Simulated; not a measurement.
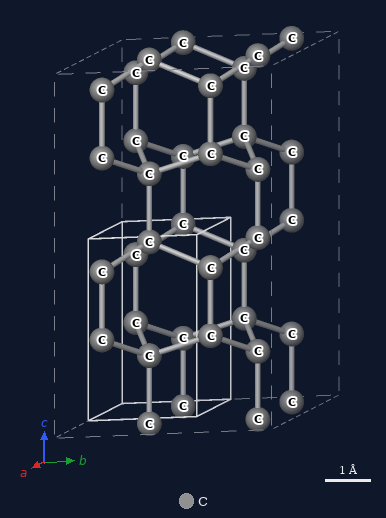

Shown here is a ball-and-stick view of the crystal, taken slightly off an axis. The simulation cell (solid box) is repeated to 2×2×2 cells.

This input was run:
```yaml
crystal:
  lattice:
    - [2.630107375, 0.0, 0.0]
    - [-1.3150536875, 2.1678307808, 0.0]
    - [0.0, 0.0, 4.1688692845]
  atoms:
    - { symbol: C, position: [0.3331283613, 0.6662567225, 0.0002507737] }
    - { symbol: C, position: [0.6668716387, 0.3337432775, 0.5002507737] }
    - { symbol: C, position: [0.3331283613, 0.6662567225, 0.3747492263] }
    - { symbol: C, position: [0.6668716387, 0.3337432775, 0.8747492263] }
kpoints:
  mp_grid: { grid: [12, 12, 6] }
  band_path:
    path:
      - [0.0, 0.0, 0.0]
      - [0.5, 0.0, 0.0]
      - [0.3333333333, 0.3333333333, 0.0]
      - [0.0, 0.0, 0.5]
      - [0.5, 0.0, 0.5]
      - [0.3333333333, 0.3333333333, 0.5]
      - [0.0, 0.5, 0.0]
    npoints: 1
hamiltonian:
  xc: r2scan
scf:
  occupations: { method: fixed }
  n_extra_bands: 5
output:
  forces: true
  stress: true
  eigenvalues: true
```
Run as:
```sh
dft run input.yaml --threads 4 --pin off --max-ram 3686MiB --backend cpu --events-out ev --progress --plain --runs-dir out
```

Run with DFT, r2SCAN, plane waves, PAW and these settings: plane waves up to 500 eV, a 12×12×6 sampling of the Brillouin zone, no spin polarisation.

### What does the calculation say: metal or gapped?

An insulator at this level, with a gap of 3.13 eV, indirect; the smallest direct gap is 4.35 eV.

### What is the pressure at this volume?

The computed pressure is -19.3 GPa (stretched: it would shrink). The stress isn't hydrostatic: its largest component is 53.5 GPa in size.

Provenance: a structure type filled with this element by a generator (whether the element takes this form wasn't checked). The cell was then strained or its atoms displaced on purpose. It was run through an electronic-structure code as a DFT input.

At this level of theory the cell isn't at rest (stretched, at -19 GPa), so its distances can differ from those at equilibrium, the more so the softer the solid.

The r2SCAN single point behind this (4 atoms in its input) took 1.2 s (wall time) on 4 threads (processor not recorded). The program was a development build.
